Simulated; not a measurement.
Consider GaFeO3.

```yaml
crystal:
  lattice:
    - [-2.53420, 4.38937, 0.00000]
    - [5.06841, 0.00000, 0.00000]
    - [0.00000, 0.00000, -13.68973]
  atoms:
    - { symbol: Ga, position: [0.00000, 0.00000, 0.85471] }
    - { symbol: Ga, position: [0.33333, 0.66667, 0.52137] }
    - { symbol: Ga, position: [0.66667, 0.33333, 0.18804] }
    - { symbol: Ga, position: [0.66667, 0.33333, 0.68804] }
    - { symbol: Ga, position: [0.00000, 0.00000, 0.35471] }
    - { symbol: Ga, position: [0.33333, 0.66667, 0.02137] }
    - { symbol: Fe, position: [0.66667, 0.33333, 0.97685] }
    - { symbol: Fe, position: [0.00000, 0.00000, 0.64352] }
    - { symbol: Fe, position: [0.33333, 0.66667, 0.31019] }
    - { symbol: Fe, position: [0.33333, 0.66667, 0.81019] }
    - { symbol: Fe, position: [0.66667, 0.33333, 0.47685] }
    - { symbol: Fe, position: [0.00000, 0.00000, 0.14352] }
    - { symbol: O, position: [0.69691, 0.69518, 0.75059] }
    - { symbol: O, position: [0.03024, 0.36185, 0.41726] }
    - { symbol: O, position: [0.36358, 0.02852, 0.08392] }
    - { symbol: O, position: [0.30482, 0.00173, 0.75059] }
    - { symbol: O, position: [0.63815, 0.66839, 0.41726] }
    - { symbol: O, position: [0.97148, 0.33506, 0.08392] }
    - { symbol: O, position: [0.33161, 0.36185, 0.91726] }
    - { symbol: O, position: [0.66494, 0.02852, 0.58392] }
    - { symbol: O, position: [0.99827, 0.69518, 0.25059] }
    - { symbol: O, position: [0.03024, 0.66839, 0.91726] }
    - { symbol: O, position: [0.36358, 0.33506, 0.58392] }
    - { symbol: O, position: [0.69691, 0.00173, 0.25059] }
    - { symbol: O, position: [0.63815, 0.96976, 0.91726] }
    - { symbol: O, position: [0.97148, 0.63642, 0.58392] }
    - { symbol: O, position: [0.30482, 0.30309, 0.25059] }
    - { symbol: O, position: [0.99827, 0.30309, 0.75059] }
    - { symbol: O, position: [0.33161, 0.96976, 0.41726] }
    - { symbol: O, position: [0.66494, 0.63642, 0.08392] }
```

Space group R3c; a structure generated by program, which may or may not match a known phase; spin-polarised.

Computed with an electronic-structure code, DFT PBE, scalar-relativistic, plane waves, PAW.

### What will maps of the valence pseudo-density, electron localisation function and spin density show?

Fe–O (1.95 Å): ρ is about 0.68 e/Å³ halfway; the ELF peaks at about 0.85 in the valence shell of O, 0.6 Å from its nucleus, and is about 0.20 at the midpoint (no localised pair shows between them).
Ga–O (1.96 Å): ρ at the midpoint is about 0.64 e/Å³; the ELF peaks at about 0.85 in the valence shell of O, 0.6 Å from its nucleus, and is about 0.35 at the midpoint.
Ga–O (2.10 Å): ρ at the midpoint is about 0.47 e/Å³; the ELF peaks at about 0.85 in the valence shell of O, 0.6 Å from its nucleus, and is about 0.25 at the midpoint; no shared electron pair shows on this line.
Fe–O (2.13 Å): the density is about 0.46 e/Å³ at the midpoint; the ELF peaks at about 0.85 in the valence shell of O, 0.6 Å from its nucleus, and is about 0.20 at the midpoint (no shared electron pair shows on this line).
The largest spin moments sit on Fe: +3.5 μB (×3) and −3.5 μB (×3) in one cell of 30 atoms, with smaller moments on other sites: O (±0.06 μB): antiferromagnetic in this solution, which needn't be the ground state, with every nearest magnetic neighbour opposed. The cell of the calculation (10 atoms) carries 0.0 μB of net spin moment.

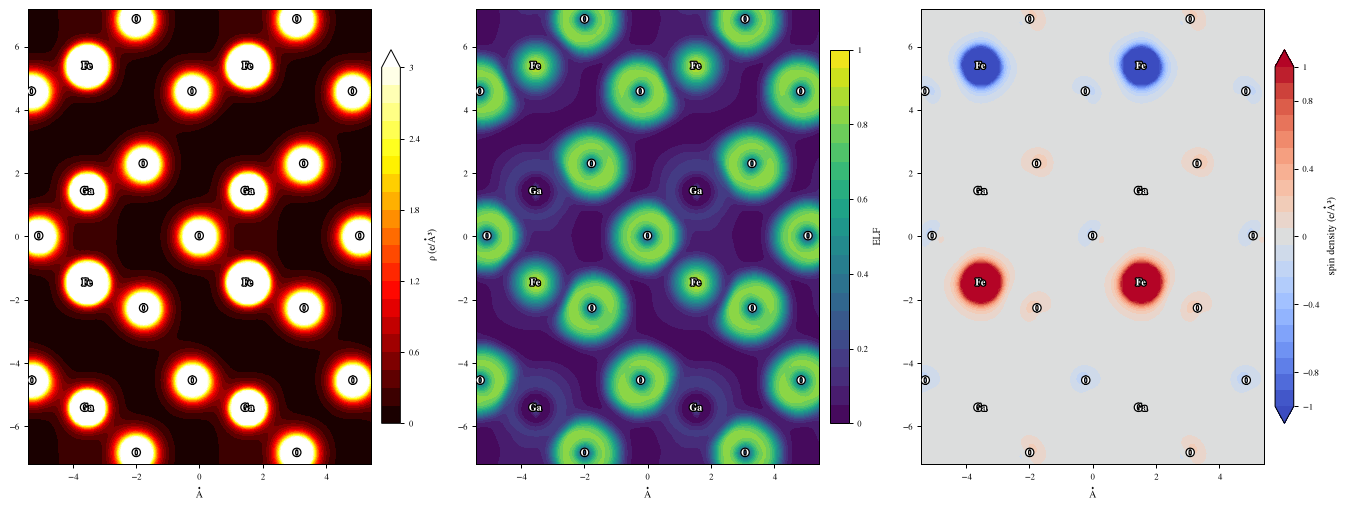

Computed valence pseudo-density, electron localisation function and spin density on the (100) plane of the cell of the magnetic structure, in this order. 

The density is the valence pseudo-density of a PAW calculation; it isn't the true density close to the nuclei.

Run time: the PBE cell relaxation behind this (10 atoms in its input) needed 4.1 min of wall time on 4 threads of Intel Xeon at 2.5 GHz (Skylake/Cascade Lake), with a peak memory of 0.8 GiB. The command was `dft run input.yaml --threads 4 --pin off --max-ram 8192MiB --backend cpu --events-out ev --progress --plain --runs-dir out`. The host was shared, so the time is rough. The program was a development build.
